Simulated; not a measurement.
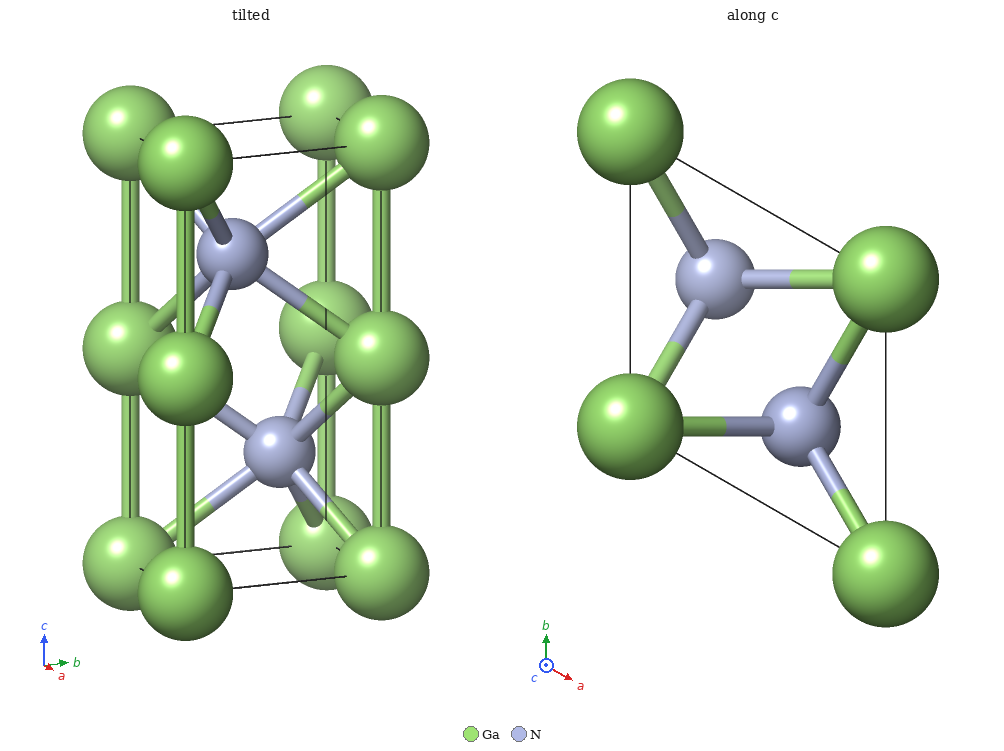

The figure gives a ball-and-stick picture of the atoms, viewed slightly off an axis and along the c axis. Atoms at the boundary of the conventional unit cell (the box) are drawn once for each face, edge or corner they touch.

GaN, nickel arsenide (NiAs) type, space group P6_3/mmc (No. 194), a = 2.967 Å, b = 2.967 Å, c = 4.863 Å, α = 90.00°, β = 90.00°, γ = 120.00°. The initial geometry was a structure type filled with these elements by a generator (whether the compound takes this form wasn't checked). The cell was then strained or its atoms displaced on purpose. It was run through an electronic-structure code as a DFT input.

This one geometry was computed with an electronic-structure code (DFT, plane waves, PAW) at three levels of theory: HSE06, r2SCAN and PBE. It was relaxed with r2SCAN and then strained.

### Which level gives the highest pressure at this volume, and what does that say about its equilibrium volume?

Highest: PBE (18.2 GPa), which points to the largest equilibrium volume. Lowest, with the smallest volume: HSE06 (8.5 GPa). Levels within 0.5 GPa of each other can't be told apart.

### How does the band gap change with the level of theory?

PBE: a gap of 1.85 eV, indirect; r2SCAN: a gap of 2.44 eV, indirect; HSE06: a gap of 3.22 eV, indirect.

### Collect the results in a table.

| level | cutoff (eV) | k-mesh of the run's cell | gap (eV) | pressure (GPa) |
| --- | --- | --- | --- | --- |
| HSE06 | 420 | 6×6×4 | 3.22 | 8.5 |
| r2SCAN | 500 | 12×12×6 | 2.44 | 9.9 |
| PBE | 420 | 12×12×6 | 1.85 | 18.2 |

Gaps are taken on the k-mesh, the band path or extra points of each run.

Wall time of the runs with 4 atoms in the input: PBE single point, 1.4 s; r2SCAN single point, 2.9 s; HSE06 single point, 33 s. They ran on 4 threads (processor not recorded). This isn't a like-for-like benchmark. The program was a development build.
